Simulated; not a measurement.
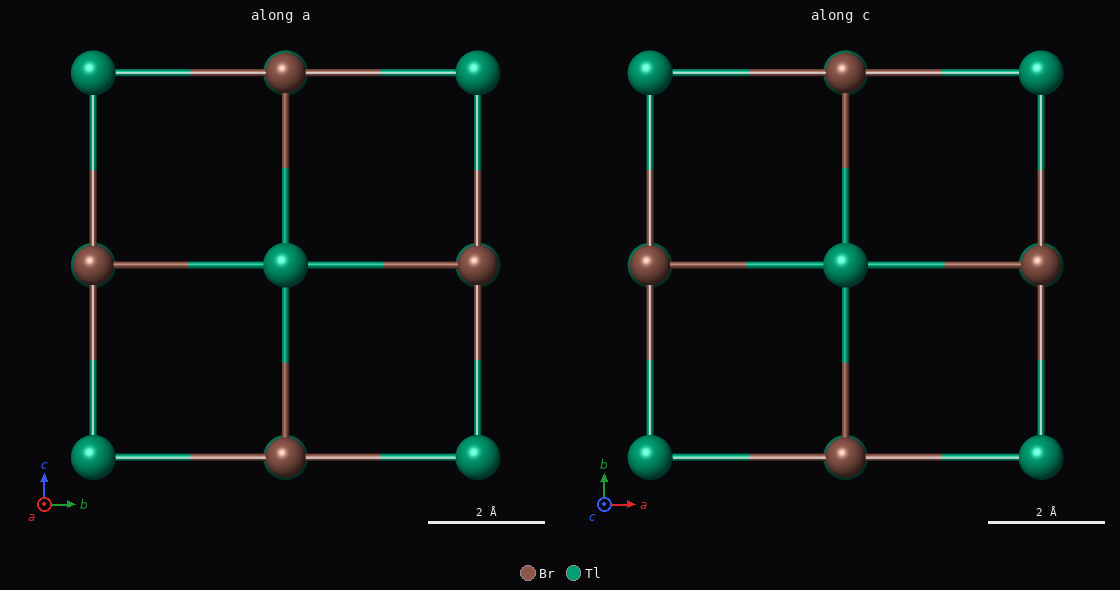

Crystal structure, ball-and-stick style, seen along the a axis and along the c axis. The frame is the drawn cell (a repeat of the simulation cell); atoms at its boundary are shown with their periodic copies.

TlBr, a = 6.80 Å, b = 6.68 Å, c = 6.68 Å, α = 90.00°, β = 90.00°, γ = 90.00°.

Method used: DFT, r2SCAN, plane waves, PAW. It ran with E_cut = 500 eV, k-points about 0.27 Å⁻¹ apart, no spin polarisation.

Question: Is the electronic structure metallic or gapped?

Answer: A semiconductor at this level, with a gap of 2.56 eV, direct.

Question: What pressure does the calculation give for this cell?

Answer: The computed pressure is -0.3 GPa (stretched: it would shrink).

The cell started as a structure type filled with these elements by a generator (whether the compound takes this form wasn't checked). The cell was then strained or its atoms displaced on purpose. A calculation with the program used it as input.

Timing: the r2SCAN single point behind this (2 atoms in its input) took 2 s of wall time on 4 threads (processor not recorded). Command: `dft run input.yaml --threads 4 --pin off --max-ram 3686MiB --backend cpu --events-out ev --progress --plain --runs-dir out`. The program was a development build.
